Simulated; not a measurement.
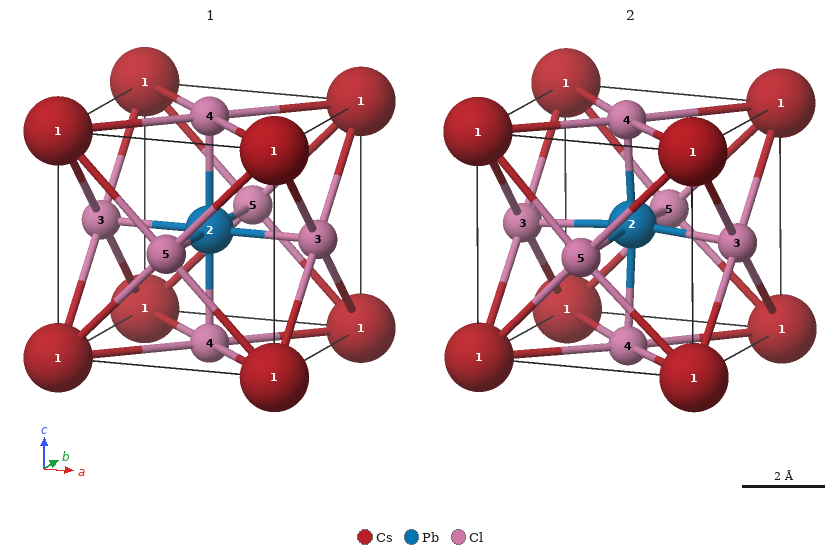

Two geometries of crystalline CsPbCl$_{3}$ (built on the perovskite type): one is the relaxed structure, the other was perturbed away from it. Style: ball-and-stick. Shown: the cell of the calculation, slightly off an axis.

Level of theory: DFT PBE, scalar-relativistic, plane waves, PAW. Set-up: plane-wave cutoff 420 eV; k-point mesh 6 × 6 × 6; occupations gaussian; smearing width 0.05 eV; no spin polarisation.

**Which one is perturbed?**

Structure 2 is the perturbed one. The cell is strained by +0.4 % along [3 3 −2], −0.6 % along [0 1 2], −1.8 % along [3 −2 1] (volume −2.0 %) and atoms are displaced by up to 0.18 Å (root mean square over those that move 0.14 Å) relative to the cell: Cl5 0.18 Å along [−3 2 −2], Cs1 0.04 Å roughly along [1 3 0], Pb2 0.18 Å roughly along [1 0 2]. No relaxation follows. It costs 12.0 meV per atom. The pressure goes from 0.0 to 0.6 GPa. The principal stresses (compression positive) are 0.9 GPa roughly along [1 0 3], 0.7 GPa along [3 −1 −1], 0.3 GPa along [1 3 0]. The largest force is 0.48 eV/Å, on Pb2, along [−1 0 −3]. The forces point partly back along the displacements (cosine −0.61). The gap on the k-mesh: 2.21 eV before, 2.29 eV after. Some distances before and after: Cl–Cs 4.056 → 3.832 to 4.199 Å, Cl–Pb 2.868 → 2.687 to 3.037 Å. The space group (tolerance 0.01 Å) goes from Pm-3m (No. 221) to P1 (No. 1).

Time and hardware: of two timed runs behind this (PBE single point; inputs of 5 atoms), the shorter needed 1.7 s of wall time and the longer 13 s, on 4 threads of Arm Neoverse V2. Launch command: `dft run input.yaml --threads 4 --pin off --max-ram 7168MiB --backend cpu --events-out ev --progress --plain --runs-dir out`. The hosts were shared, so the times are rough. The program was a development build.
